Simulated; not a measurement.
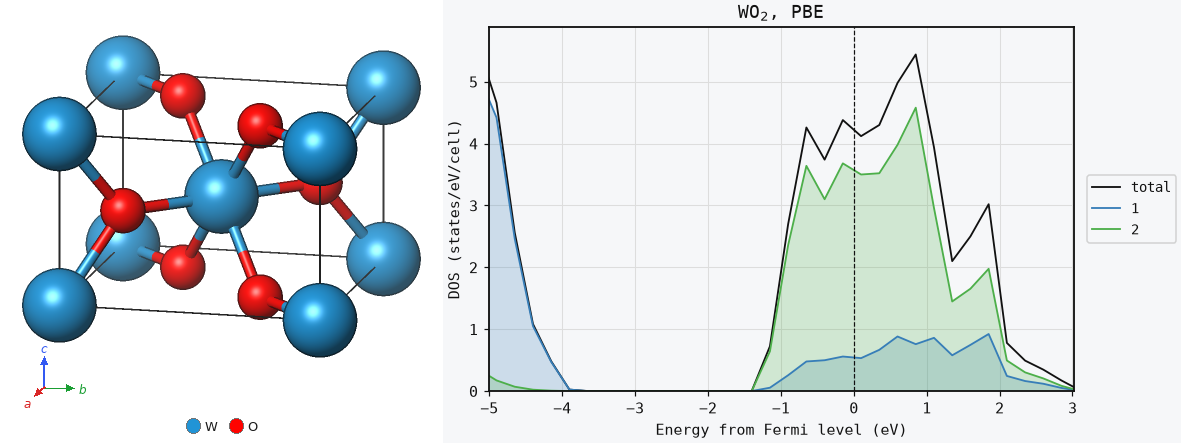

Density of states, beside the structure. Energies are counted from the Fermi level. The partial curves are projected on Löwdin-orthogonalised atomic shells.

Calculation on WO2, space group P4_2/mnm (No. 136), 6 atoms in the cell, a structure borrowed from another compound.

Method: DFT with PBE, PAW plane waves, spin-polarised, 5×5×8 k mesh, 420 eV cutoff.

Assign each number in the legend. The candidates: O 2p, W 5d.

1 is O 2p; 2 is W 5d.

Metal or insulator, and how many states lie at the Fermi level?

It is a metal. The density of states at the Fermi level is about 4.2 per eV and cell (mean within 0.25 eV), or 0.71 per atom.

The structure was built from a prototype or by substitution, so it need not be a known phase. The atoms aren't at rest in this cell (largest force 1.7 eV/Å), so the relaxed material can differ. Some starting moments didn't survive the run. The cell is at 23 GPa in this functional. Spin-orbit coupling is left out, which matters for W.

Time and hardware: the run behind this (6 atoms in its input) took 78 s of wall time on one thread (processor not recorded). The program was a development build.
